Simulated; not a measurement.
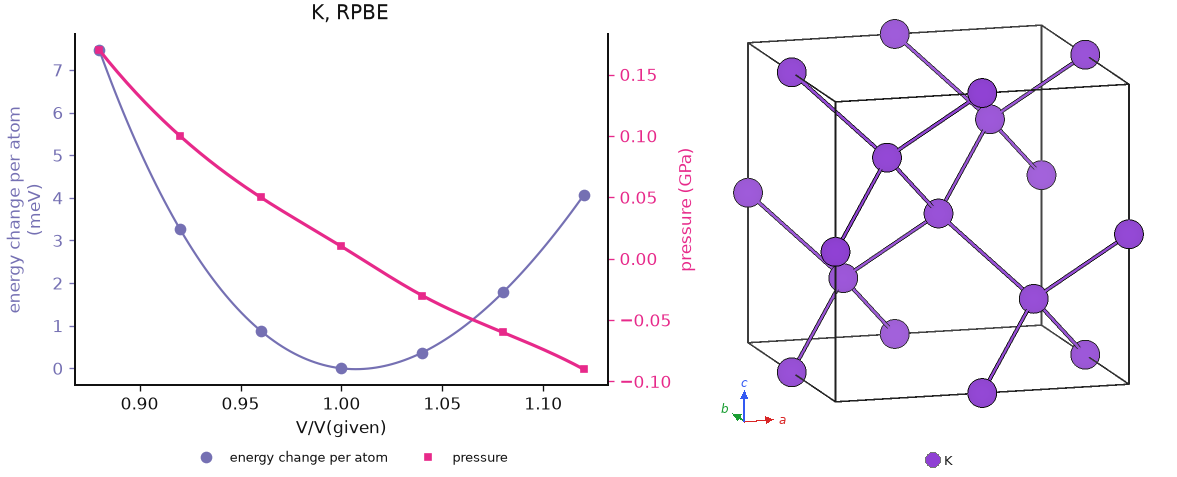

The picture above shows the energy change per atom and pressure against V/V(given) for K, space group Fd-3m (No. 227). The conventional cell is drawn beside the plot.

Cell as given: a = 7.048 Å, b = 7.048 Å, c = 7.048 Å, α = 60.00°, β = 60.00°, γ = 60.00°; 2 atoms.

How it was computed, with an electronic-structure code: plane-wave DFT, scalar-relativistic PAW made under PBE with cores redone for the functional, no dispersion; the given relaxed cell is scaled uniformly, energy at zero smearing counts from the unscaled cell, pressure at the given Fermi-Dirac smearing is positive in compression. Level: RPBE, no spin polarisation.

```json
{"setting": "wave cutoff", "value": "420 eV"}
{"setting": "smearing width", "value": "0.1 eV"}
{"setting": "k mesh", "value": "6×6×6"}
```

V(given) is 123.80 Å³/atom.

> What equilibrium volume and bulk modulus follow from the curve?

A third-order Birch–Murnaghan fit gives V0 = 124.68 Å³/atom, B0 = 0.984 GPa and B′ = 3.6.

> What does the pressure do across the range?

It falls from 0.17 GPa at V/V(given) 0.88 to −0.09 GPa at 1.12, and changes sign near 1.01.

Time and hardware: 7 timed runs behind this (RPBE equation of state; inputs of 2 atoms) needed 1.1 to 2 s of wall time each (median 1.5 s), on 2 threads of Arm Neoverse V1. The hosts were shared, and the program was a development build.
